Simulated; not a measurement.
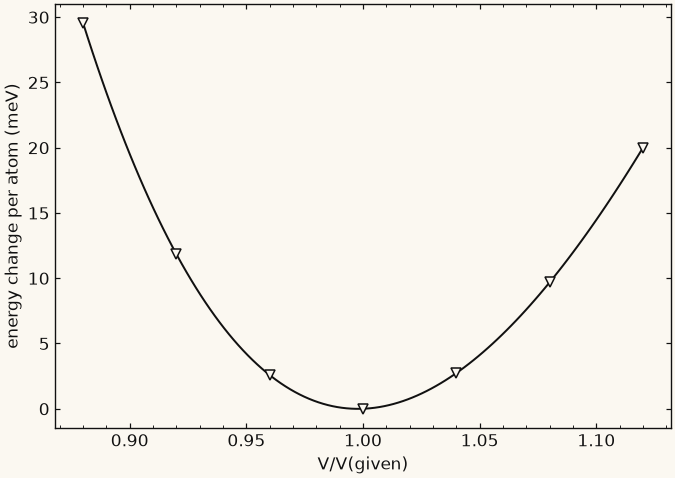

The plot gives the computed energy change per atom against V/V(given) for Cr, space group Fd-3m (No. 227).

The given structure:
```cif
data_structure
_symmetry_space_group_name_H-M 'P 1'
_symmetry_Int_Tables_number 1
_cell_length_a 3.9680
_cell_length_b 3.9680
_cell_length_c 3.9680
_cell_angle_alpha 60.000
_cell_angle_beta 60.000
_cell_angle_gamma 60.000
_cell_volume 44.18
loop_
_atom_site_label
_atom_site_type_symbol
_atom_site_fract_x
_atom_site_fract_y
_atom_site_fract_z
_atom_site_occupancy
Cr1 Cr 0.12500 0.12500 0.12500 1
Cr2 Cr 0.87500 0.87500 0.87500 1
```

Computed with an electronic-structure code: plane-wave DFT, scalar-relativistic PAW made under PBE with cores redone for the functional, no dispersion; the given relaxed cell is scaled uniformly, energy at zero smearing counts from the unscaled cell, pressure at the given Fermi-Dirac smearing is positive in compression. Level: RPBE, spin-polarised. The state reached is antiferromagnetic.

- wave cutoff: 420 eV
- smearing width: 0.05 eV
- k mesh: 11×11×11

V(given) is 22.09 Å³/atom.

Question: How stiff is the solid, and where is its volume at rest?

Answer: A third-order Birch–Murnaghan fit gives V0 = 22.04 Å³/atom, B0 = 24.2 GPa and B′ = 4.7.

Keep in mind: search for a lower magnetic state is off.

The computed values:

| V/V(given) | energy change per atom (meV) |
| --- | --- |
| 0.88 | 29.55 |
| 0.92 | 11.84 |
| 0.96 | 2.58 |
| 1.00 | 0.00 |
| 1.04 | 2.73 |
| 1.08 | 9.69 |
| 1.12 | 20.00 |

Timing: 7 timed runs behind this (RPBE equation of state; inputs of 2 atoms) took 5.4 to 11 s of wall time each (median 6.1 s), on 2 threads of Arm Neoverse V2. The hosts were shared, and the program was a development build.
